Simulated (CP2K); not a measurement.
**AlGaAs₂: single-point calculation**

System: AlGaAs₂ (P-4m2, 4 atoms in the cell).
Method: with the settings of its input (CP2K 2026.2).

The structure was built on a prototype by a generator; it need not be a known phase. The geometry comes from this level: r2SCAN. It belongs to a series of runs on one base structure; here: ELECTRONIC_TEMPERATURE = 50.

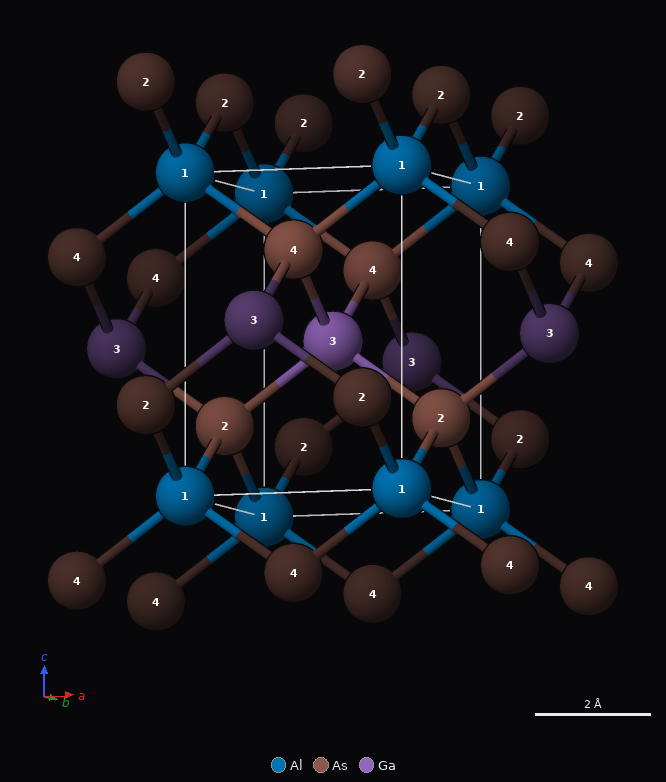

Fig. 1: The input geometry (ball-and-stick view of the cell of the calculation, seen at an oblique angle; neighbours outside the cell are drawn fainter; atoms are numbered from 1 in the order of the input).

The input:
```
&GLOBAL
 PROJECT run
 RUN_TYPE ENERGY_FORCE
 PRINT_LEVEL LOW
&END GLOBAL
&FORCE_EVAL
 METHOD QS
 STRESS_TENSOR ANALYTICAL
 &DFT
  BASIS_SET_FILE_NAME BASIS_MOLOPT
  POTENTIAL_FILE_NAME GTH_POTENTIALS
  &QS
   EXTRAPOLATION USE_GUESS
  &END QS
  &MGRID
   CUTOFF 500
   REL_CUTOFF 50
  &END MGRID
  &XC
   &XC_FUNCTIONAL PBE
   &END XC_FUNCTIONAL
  &END XC
  &KPOINTS
   SCHEME MONKHORST-PACK 5 5 5
   SYMMETRY F
   FULL_GRID F
  &END KPOINTS
  &SCF
   ADDED_MOS 10
   EPS_SCF 1e-6
   MAX_SCF 80
   &DIAGONALIZATION
   &END DIAGONALIZATION
   &MIXING
    METHOD BROYDEN_MIXING
    ALPHA 0.3
   &END MIXING
   &SMEAR
    METHOD FERMI_DIRAC
    ELECTRONIC_TEMPERATURE [K] 50
   &END SMEAR
   &PRINT
    &ITERATION_INFO
    &END ITERATION_INFO
   &END PRINT
  &END SCF
  &PRINT
   &BAND_STRUCTURE
    FILE_NAME bands.bs
    ADDED_MOS 6
    &KPOINT_SET
     UNITS B_VECTOR
     SPECIAL_POINT 0.00000000 0.00000000 0.00000000
     NPOINTS 0
    &END KPOINT_SET
    &KPOINT_SET
     UNITS B_VECTOR
     SPECIAL_POINT 0.00000000 0.50000000 0.00000000
     NPOINTS 0
    &END KPOINT_SET
    &KPOINT_SET
     UNITS B_VECTOR
     SPECIAL_POINT 0.50000000 0.50000000 0.00000000
     NPOINTS 0
    &END KPOINT_SET
    &KPOINT_SET
     UNITS B_VECTOR
     SPECIAL_POINT 0.00000000 0.00000000 0.50000000
     NPOINTS 0
    &END KPOINT_SET
    &KPOINT_SET
     UNITS B_VECTOR
     SPECIAL_POINT 0.00000000 0.50000000 0.50000000
     NPOINTS 0
    &END KPOINT_SET
    &KPOINT_SET
     UNITS B_VECTOR
     SPECIAL_POINT 0.50000000 0.50000000 0.50000000
     NPOINTS 0
    &END KPOINT_SET
   &END BAND_STRUCTURE
  &END PRINT
 &END DFT
 &SUBSYS
  &CELL
   A 4.01551163 0.00000000 0.00000000
   B -0.00000000 4.01551163 0.00000000
   C -0.00000000 0.00000000 5.66230340
  &END CELL
  &COORD
   SCALED
   Al 0.00000000 0.00000000 0.00000000
   As -0.00000000 0.50000000 0.24927136
   Ga 0.50000000 0.50000000 0.50000000
   As 0.50000000 0.00000000 0.75072864
  &END COORD
  &KIND Al
   BASIS_SET SZV-MOLOPT-SR-GTH
   POTENTIAL GTH-PBE
  &END KIND
  &KIND As
   BASIS_SET SZV-MOLOPT-SR-GTH
   POTENTIAL GTH-PBE
  &END KIND
  &KIND Ga
   BASIS_SET SZV-MOLOPT-SR-GTH
   POTENTIAL GTH-PBE
  &END KIND
 &END SUBSYS
 &PRINT
  &STRESS_TENSOR
  &END STRESS_TENSOR
  &FORCES
  &END FORCES
 &END PRINT
&END FORCE_EVAL
```

Command:
```bash
cp2k.psmp -i run.inp
```

What the program printed:
```
CP2K| version string:                                       CP2K version 2026.2
 CP2K|            -lib tblite libvori libbqb
 CP2K| Input file name                                                   run.inp

 GLOBAL| Force Environment number                                              1
 GLOBAL| Cholesky decomposition library                                ScaLAPACK
 GLOBAL| Direct generalized diagonalization requested                          F
 GLOBAL| Matrix multiplication library                                 ScaLAPACK

 GENERATE|  Preliminary Number of Bonds generated:                             0
 GENERATE|  Achieved consistency in connectivity generation.

 *******************************************************************************
 *******************************************************************************
 **                                                                           **
 **     #####                         ##              ##                      **
 **    ##   ##            ##          ##              ##                      **
 **   ##     ##                       ##            ######                    **
 **   ##     ##  ##   ##  ##   #####  ##  ##   ####   ##    #####    #####    **
 **   ##     ##  ##   ##  ##  ##      ## ##   ##      ##   ##   ##  ##   ##   **
 **   ##  ## ##  ##   ##  ##  ##      ####     ###    ##   ######   ######    **
 **    ##  ###   ##   ##  ##  ##      ## ##      ##   ##   ##       ##        **
 **     #######   #####   ##   #####  ##  ##  ####    ##    #####   ##        **
 **           ##                                                    ##        **
 **                                                                           **
 **                                                ... make the atoms dance   **
 **                                                                           **
 **                      J. Chem. Phys. 152, 194103 (2020)                    **
 **                                                                           **
 *******************************************************************************

 *** available. The full set of unoccupied MOs will be used. Use           ***
 *** 'ADDED_MOS -1' to always use all available MOs and to get rid of this ***
 *** warning.                                                              ***

 TOTAL NUMBERS AND MAXIMUM NUMBERS

  Total number of            - Atomic kinds:                                   3
                             - Atoms:                                          4
                             - Shell sets:                                     4
                             - Shells:                                         9
                             - Primitive Cartesian functions:                 18
                             - Cartesian basis functions:                     22
                             - Spherical basis functions:                     21

  Maximum angular momentum of- Orbital basis functions:                        2
                             - Local part of the GTH pseudopotential:          0
                             - Non-local part of the GTH pseudopotential:      4

 SCF PARAMETERS         Density guess:                                    ATOMIC
                        --------------------------------------------------------
                        max_scf:                                              80
                        max_scf_history:                                       0
                        max_diis:                                              4
                        --------------------------------------------------------
                        eps_scf:                                        1.00E-06
                        eps_scf_history:                                0.00E+00
                        eps_diis:                                       1.00E-01
                        eps_eigval:                                     1.00E-05
                        --------------------------------------------------------
                        level_shift [a.u.]:                             0.000000
                        added MOs                                         8    0
                        --------------------------------------------------------
                        Mixing method:                            BROYDEN_MIXING
                                                charge density mixing in g-space
                        --------------------------------------------------------
                        Smear method:                                FERMI_DIRAC
                        Electronic temperature [K]:                         50.0
                        Electronic temperature [a.u.]:                  1.58E-04
                        Accuracy threshold:                             1.00E-10
                        --------------------------------------------------------
                        No outer SCF

 Extrapolation method: initial_guess

 Number of electrons:                                                         26
 Number of occupied orbitals:                                                 13
 Number of molecular orbitals:                                                21

 Number of orbital functions:                                                 21
 Number of independent orbital functions:                                     21

 SCF WAVEFUNCTION OPTIMIZATION

  ------------------------------------------------------------------------------
     1 NoMix/Diag. 0.30E+00    0.3     1.37481230       -89.2285647760 -8.92E+01
     2 Broy./Diag. 0.30E+00    0.3     0.05956742       -89.4558213087 -2.27E-01
     3 Broy./Diag. 0.30E+00    0.3     0.07007849       -89.3758793636  7.99E-02
     4 Broy./Diag. 0.30E+00    0.3     0.00590255       -89.3232312681  5.26E-02
     5 Broy./Diag. 0.30E+00    0.3     0.00043142       -89.2934288319  2.98E-02
     6 Broy./Diag. 0.30E+00    0.3     0.00061662       -89.2881666310  5.26E-03
     7 Broy./Diag. 0.30E+00    0.3     0.00007343       -89.2867406230  1.43E-03
     8 Broy./Diag. 0.30E+00    0.3     0.00009948       -89.2862819802  4.59E-04
     9 Broy./Diag. 0.30E+00    0.3     0.00000540       -89.2862883939 -6.41E-06
    10 Broy./Diag. 0.30E+00    0.3     0.00000297       -89.2863187650 -3.04E-05
    11 Broy./Diag. 0.30E+00    0.3     0.00000122       -89.2863249868 -6.22E-06
    12 Broy./Diag. 0.30E+00    0.3     0.00000062       -89.2863177832  7.20E-06

  *** SCF run converged in    12 steps ***

  Electronic density on regular grids:        -25.9999999975        0.0000000025
  Core density on regular grids:               25.9999999959       -0.0000000041
  Total charge density on r-space grids:       -0.0000000016
  Total charge density g-space grids:          -0.0000000016

  Overlap energy of the core charge distribution:               0.00000000458507
  Self energy of the core charge distribution:               -130.06031302365821
  Core Hamiltonian energy:                                     36.87945602673011
  Hartree energy:                                              18.14198659866956
  Exchange-correlation energy:                                -14.24744738952941
  Electronic entropic energy:                                  -0.00000000000000
  Fermi energy:                                                 0.18632682921026

  Total energy:                                               -89.28631778320288
  Total energy (extrapolated to T->0):                        -89.28631778320288

 KPOINTS| Band Structure Calculation
 KPOINTS| Number of k-point sets                                               6
 KPOINTS| Number of added MOs/bands                                            6
 KPOINTS| Number of k-points in set    1                                       1
 KPOINTS| In units of b-vector [2pi/Bohr]
 KPOINTS| Special point     1 not specifi     0.000000     0.000000     0.000000
 KPOINTS| Time for k-point line                                            0.002
 KPOINTS| Number of k-points in set    2                                       1
 KPOINTS| In units of b-vector [2pi/Bohr]
 KPOINTS| Special point     1 not specifi     0.000000     0.500000     0.000000
 KPOINTS| Time for k-point line                                            0.002
 KPOINTS| Number of k-points in set    3                                       1
 KPOINTS| In units of b-vector [2pi/Bohr]
 KPOINTS| Special point     1 not specifi     0.500000     0.500000     0.000000
 KPOINTS| Time for k-point line                                            0.002
 KPOINTS| Number of k-points in set    4                                       1
 KPOINTS| In units of b-vector [2pi/Bohr]
 KPOINTS| Special point     1 not specifi     0.000000     0.000000     0.500000
 KPOINTS| Time for k-point line                                            0.002
 KPOINTS| Number of k-points in set    5                                       1
 KPOINTS| In units of b-vector [2pi/Bohr]
 KPOINTS| Special point     1 not specifi     0.000000     0.500000     0.500000
 KPOINTS| Time for k-point line                                            0.002
 KPOINTS| Number of k-points in set    6                                       1
 KPOINTS| In units of b-vector [2pi/Bohr]
 KPOINTS| Special point     1 not specifi     0.500000     0.500000     0.500000
 KPOINTS| Time for k-point line                                            0.002

 ENERGY| Total FORCE_EVAL ( QS ) energy [hartree]            -89.286314967775269

 FORCES| Atomic forces [hartree/bohr]
 FORCES|   Atom     x               y               z               |f|
 FORCES|      1  1.25499939E-11  1.52885460E-11  2.27625195E-11   3.01558333E-11
 FORCES|      2  3.56030620E-11 -2.59880227E-11  7.76920254E-04   7.76920254E-04
 FORCES|      3 -1.77168718E-08 -1.81018641E-08 -1.72866715E-08   3.06658449E-08
 FORCES|      4 -3.69330223E-11  1.07055927E-10 -7.76920186E-04   7.76920186E-04
 FORCES| Sum    -1.77056518E-08 -1.80055077E-08 -1.71965348E-08
 FORCES| Total atomic force                                       3.05517466E-08

 STRESS| Analytical stress tensor [bar]
 STRESS|                        x                   y                   z
 STRESS|      x        5.73194134247E+04   3.10384608999E-03   3.69863448850E-03
 STRESS|      y        3.10384608999E-03   5.73194139821E+04   3.83548552833E-03
 STRESS|      z        3.69863448850E-03   3.83548552833E-03   5.74950850280E+04
 STRESS| 1/3 Trace                                             5.73779708116E+04
 STRESS| Determinant                                           1.88900975055E+14

 STRESS| Eigenvectors and eigenvalues of the analytical stress tensor [bar]
 STRESS|                        1                   2                   3
 STRESS| Eigenvalues   5.73194105871E+04   5.73194168196E+04   5.74950850281E+04
 STRESS|      x           0.738049102732      0.674747005561      0.000021054639
 STRESS|      y          -0.674747005889      0.738049102410      0.000021833711
 STRESS|      z          -0.000000807126     -0.000030320906      0.999999999540
```

Summary:

- outcome: converged
- space group (tolerance 0.01 Å): P-4m2 (115)
- electrons treated: 26
- free energy: −2429.6044 eV
- band gap: 1.46 eV
- pressure: 5.74 GPa
- largest force (length of the vector): 0.040 eV/Å
- hardware: 2 threads of Arm Neoverse V1, 112 GiB of memory available, shared host
- wall time: 4.6 s (CPU time 8 s)
- peak memory: 0.3 GiB

Notes:

Settings noted for this run: ELECTRONIC_TEMPERATURE = 50. The cell is under a pressure of 5.7 GPa at this level, so it is not at its volume of zero pressure.
